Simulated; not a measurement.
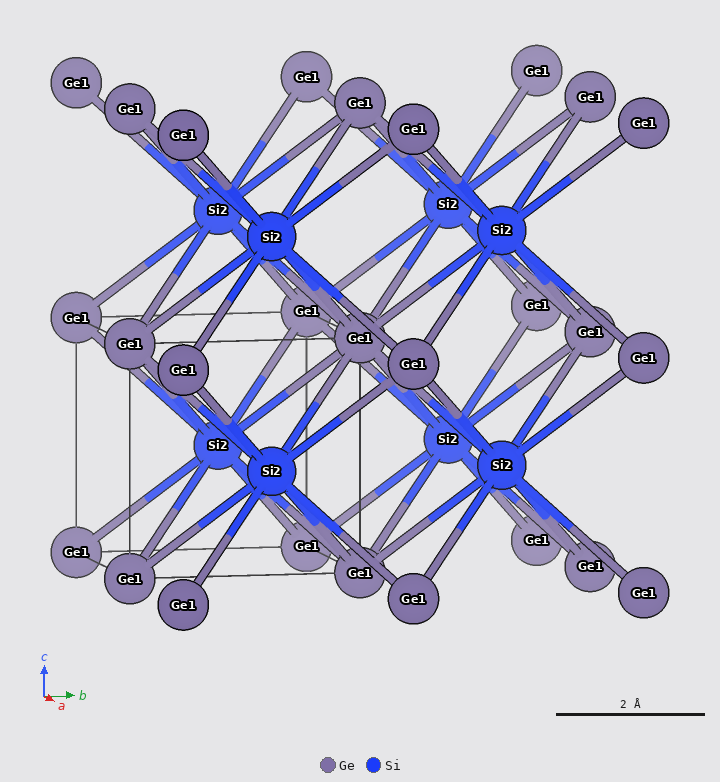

The structure as given in the input (ball-and-stick view of the cell of the calculation, repeated 2 × 2 × 2, seen slightly off an axis; atoms are numbered from 1 in the order of the input).

**Two runs on GeSi**

System: GeSi (2 atoms in the cell).
Method of run 1: DFT, r2SCAN, dispersion d4, plane waves, PAW, no spin polarisation.

The structure was built on a prototype by a generator. The geometry comes from this level: r2SCAN. Text and figures count atoms from 1; the logs count them from 0 in places.

**Input, run 1**
```yaml
crystal:
  lattice:
    - [3.210150632, 0.0, 0.0]
    - [0.0, 3.210150632, 0.0]
    - [0.0, 0.0, 3.210150632]
  atoms:
    - { symbol: Ge, position: [0.0, 0.0, 0.0] }
    - { symbol: Si, position: [0.5, 0.5, 0.5] }
kpoints:
  mp_grid: { grid: [6, 6, 6] }
hamiltonian:
  xc: r2scan
  dispersion: d4
scf:
  occupations: { method: fermi_dirac, width: 0.02 }
  n_extra_bands: 4
output:
  forces: true
  stress: true
  eigenvalues: true
```

Command:
```bash
dft run input.yaml --threads 4 --pin off --max-ram 3686MiB --backend cpu --events-out ev --progress --plain --runs-dir out
```

Hardware: 4 threads of Arm Neoverse N1, 98 GiB of memory available, shared host.

**Output, shortened to warnings, some set-up lines, iterations and results (run 1)**
```
Basis set: ecut = 500 eV, 847 PW (Γ), exchange–correlation on 96×96×96 points (64 copies of the dense FFT grid, shifted against one another)
Symmetry: 48 space group operations
k-points: 20 of 216
Initial density: superposition of atomic densities (neutral atoms: chi_scale 0, normalization atom), corrected by the library's trained network
[...]
SCF iter   1: F=—  HF=-4940.773609 eV  |F-HF|=—  |Δ(HF+E_count)|=         —  Δρ=6.21e-3  dr2=1.33e-2  dr2_τ=2.36e-3  ethr=1.77e-3  ⟨swp⟩=6.0  Hψ=1561  notcnv=0
SCF iter   2: F=—  HF=-4940.785731 eV  |F-HF|=—  |Δ(HF+E_count)|=   1.21e-2  Δρ=2.61e-3  dr2=3.18e-3  dr2_τ=1.55e-5  ethr=7.38e-5  ⟨swp⟩=2.0  Hψ=673  notcnv=0  defer=4
SCF iter   3: F=—  HF=-4940.784821 eV  |F-HF|=—  |Δ(HF+E_count)|=   9.10e-4  Δρ=9.82e-4  dr2=1.54e-4  dr2_τ=7.91e-6  ethr=1.77e-5  ⟨swp⟩=2.0  Hψ=391  notcnv=0  defer=4
SCF iter   4: F=—  HF=-4940.784826 eV  |F-HF|=—  |Δ(HF+E_count)|=   5.11e-6  Δρ=4.06e-4  dr2=2.64e-5  dr2_τ=2.13e-7  ethr=8.56e-7  ⟨swp⟩=1.9  Hψ=333  notcnv=0  defer=4
SCF iter   5: F=—  HF=-4940.784839 eV  |F-HF|=—  |Δ(HF+E_count)|=   1.33e-5  Δρ=3.49e-5  dr2=2.88e-7  dr2_τ=3.15e-9  ethr=1.46e-7  ⟨swp⟩=2.0  Hψ=341  notcnv=0  defer=4
SCF iter   6: F=-4940.784840 eV  HF=-4940.784840 eV  |F-HF|=4.41e-9  |Δ(HF+E_count)|=   6.81e-7  Δρ=7.42e-6  dr2=2.02e-8  dr2_τ=2.65e-10  ethr=5.56e-10  ⟨swp⟩=5.7  Hψ=1265  …
SCF 1 converged in 6 iterations: F = -4940.784840 eV  dr2 = 2.02e-8
SCF converged after 6 iterations
Free energy (F): -4940.784840 eV
Harris-Foulkes:  -4940.784840 eV  (|F-HF|=4.41e-9)
Internal energy: -4940.780406 eV  (E = F + TS)
E sigma→0 (E₀):  -4940.782623 eV
Entropy (-TS):   -0.004434 eV (-2.217 meV/atom)
Fermi energy:    10.809910 eV
--- Per-component energies (eV) ---
  E_band       = -101.356559
  E_kinetic    = 150.253421
  E_local      = -2361.275615  (includes V_loc(G=0)·N_el)
  E_nonlocal   = 441.891084
  E_hartree    = 1050.784273
  E_xc         = -120.927549
  E_vxc        = -119.055634  (∫ρ·V_xc dr)
  E_paw        = -2549.530463  (= ΣΔE_a)
  E_vpaw       = -321.073395  (= ΣTr[D̂ρ^β])
  E_aug_tail   = 0.000027  (compensation charges beyond the density's cutoff)
  E_vtau       = 6.337526  (kinetic-family band-sum trace: ∫τ·v_τ [+ j·A + Jᵃ·Aᵃ] dr)
  E_ewald      = -1550.522098
  E_disp       = -0.291286  (pairwise vdW)
  E_core_change = -1.162199  (= ΣΔE_core)
  E_smearing   = -0.004434  (= −TS)
  E_closure    = -0.000000  (closes the sum)
  Σ components = -4940.784840   (vs F -4940.784840, Δ=0.00e0)
--- Forces (eV/Å), atoms counted from 1 ---
  atom   1  Ge    -0.00000000    -0.00000000    -0.00000000
  atom   2  Si     0.00000000     0.00000000    -0.00000000
  max |Σ_I F_I| component: 3.12e-31 eV/Å
--- Stress (GPa, compression-positive) ---
        0.908335      -0.000000      -0.000000
        0.000000       0.908335       0.000000
        0.000000       0.000000       0.908335
  P = ⅓ Tr σ = 0.9083 GPa (9.083 kbar)
```

The input of run 2 differs as follows (lines with − go, lines with + come):
```diff
-  dispersion: d4
```

How does run 2 compare with run 1?

The total energies belong to different models, so their difference says nothing on which is more stable or more accurate. The pressure goes from 0.91 to 2.19 GPa. The dispersion correction adds attraction between all atoms, which pulls the cell inwards and lowers the pressure. The number of SCF iterations is the same.

**Output, shortened to warnings, some set-up lines, iterations and results (run 2)**
```
Basis set: ecut = 500 eV, 847 PW (Γ), exchange–correlation on 96×96×96 points (64 copies of the dense FFT grid, shifted against one another)
Symmetry: 48 space group operations
k-points: 20 of 216
Initial density: superposition of atomic densities (neutral atoms: chi_scale 0, normalization atom), corrected by the library's trained network
[...]
SCF iter   1: F=—  HF=-4940.482323 eV  |F-HF|=—  |Δ(HF+E_count)|=         —  Δρ=6.21e-3  dr2=1.33e-2  dr2_τ=2.36e-3  ethr=1.77e-3  ⟨swp⟩=6.0  Hψ=1561  notcnv=0
SCF iter   2: F=—  HF=-4940.494445 eV  |F-HF|=—  |Δ(HF+E_count)|=   1.21e-2  Δρ=2.61e-3  dr2=3.18e-3  dr2_τ=1.55e-5  ethr=7.38e-5  ⟨swp⟩=2.0  Hψ=673  notcnv=0  defer=4
SCF iter   3: F=—  HF=-4940.493535 eV  |F-HF|=—  |Δ(HF+E_count)|=   9.10e-4  Δρ=9.82e-4  dr2=1.54e-4  dr2_τ=7.91e-6  ethr=1.77e-5  ⟨swp⟩=2.0  Hψ=391  notcnv=0  defer=4
SCF iter   4: F=—  HF=-4940.493540 eV  |F-HF|=—  |Δ(HF+E_count)|=   5.11e-6  Δρ=4.06e-4  dr2=2.64e-5  dr2_τ=2.13e-7  ethr=8.56e-7  ⟨swp⟩=1.9  Hψ=333  notcnv=0  defer=4
SCF iter   5: F=—  HF=-4940.493553 eV  |F-HF|=—  |Δ(HF+E_count)|=   1.33e-5  Δρ=3.49e-5  dr2=2.88e-7  dr2_τ=3.15e-9  ethr=1.46e-7  ⟨swp⟩=2.0  Hψ=341  notcnv=0  defer=4
SCF iter   6: F=-4940.493554 eV  HF=-4940.493554 eV  |F-HF|=4.41e-9  |Δ(HF+E_count)|=   6.81e-7  Δρ=7.42e-6  dr2=2.02e-8  dr2_τ=2.65e-10  ethr=5.56e-10  ⟨swp⟩=5.7  Hψ=1265  …
SCF 1 converged in 6 iterations: F = -4940.493554 eV  dr2 = 2.02e-8
SCF converged after 6 iterations
Free energy (F): -4940.493554 eV
Harris-Foulkes:  -4940.493554 eV  (|F-HF|=4.41e-9)
Internal energy: -4940.489120 eV  (E = F + TS)
E sigma→0 (E₀):  -4940.491337 eV
Entropy (-TS):   -0.004434 eV (-2.217 meV/atom)
Fermi energy:    10.809910 eV
--- Per-component energies (eV) ---
  E_band       = -101.356559
  E_kinetic    = 150.253421
  E_local      = -2361.275615  (includes V_loc(G=0)·N_el)
  E_nonlocal   = 441.891084
  E_hartree    = 1050.784273
  E_xc         = -120.927549
  E_vxc        = -119.055634  (∫ρ·V_xc dr)
  E_paw        = -2549.530463  (= ΣΔE_a)
  E_vpaw       = -321.073395  (= ΣTr[D̂ρ^β])
  E_aug_tail   = 0.000027  (compensation charges beyond the density's cutoff)
  E_vtau       = 6.337526  (kinetic-family band-sum trace: ∫τ·v_τ [+ j·A + Jᵃ·Aᵃ] dr)
  E_ewald      = -1550.522098
  E_core_change = -1.162199  (= ΣΔE_core)
  E_smearing   = -0.004434  (= −TS)
  E_closure    = -0.000000  (closes the sum)
  Σ components = -4940.493554   (vs F -4940.493554, Δ=0.00e0)
--- Forces (eV/Å), atoms counted from 1 ---
  atom   1  Ge    -0.00000000    -0.00000000    -0.00000000
  atom   2  Si     0.00000000    -0.00000000     0.00000000
  max |Σ_I F_I| component: 8.22e-32 eV/Å
--- Stress (GPa, compression-positive) ---
        2.194697      -0.000000      -0.000000
        0.000000       2.194697       0.000000
        0.000000       0.000000       2.194697
  P = ⅓ Tr σ = 2.1947 GPa (21.947 kbar)
```

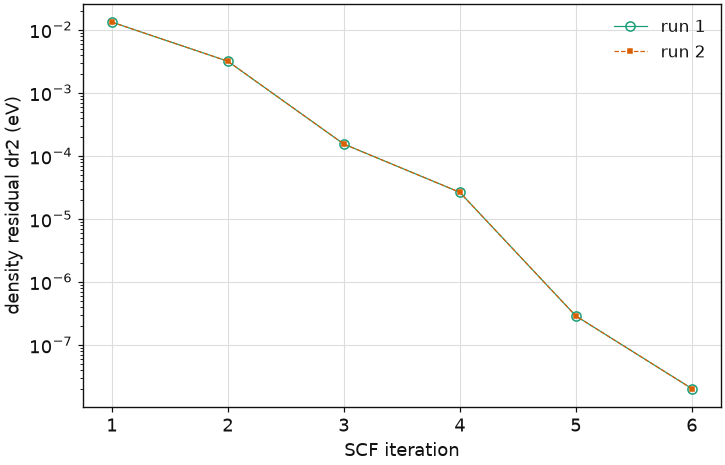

Convergence of the two runs: density residual dr2 against the SCF iteration. Run 1 takes 6 iterations in all, and run 2 takes 6.

**The two runs side by side**

| quantity | run 1 | run 2 |
| --- | --- | --- |
| outcome | converged | converged |
| free energy per atom (eV) | −2470.3924 | −2470.2468 |
| energy per atom, smearing taken to zero (eV) | −2470.3913 | −2470.2457 |
| gap on the mesh (eV) | 0.00 | 0.00 |
| pressure (GPa) | 0.91 | 2.19 |
| largest force (eV/Å) | 0.000 | 0.000 |
| SCF iterations | 6 | 6 |
| irreducible k-points | 20 | 20 |
| plane waves at Γ | 847 | 847 |
| wall time (shared host) | 1.3 s | 1.3 s |
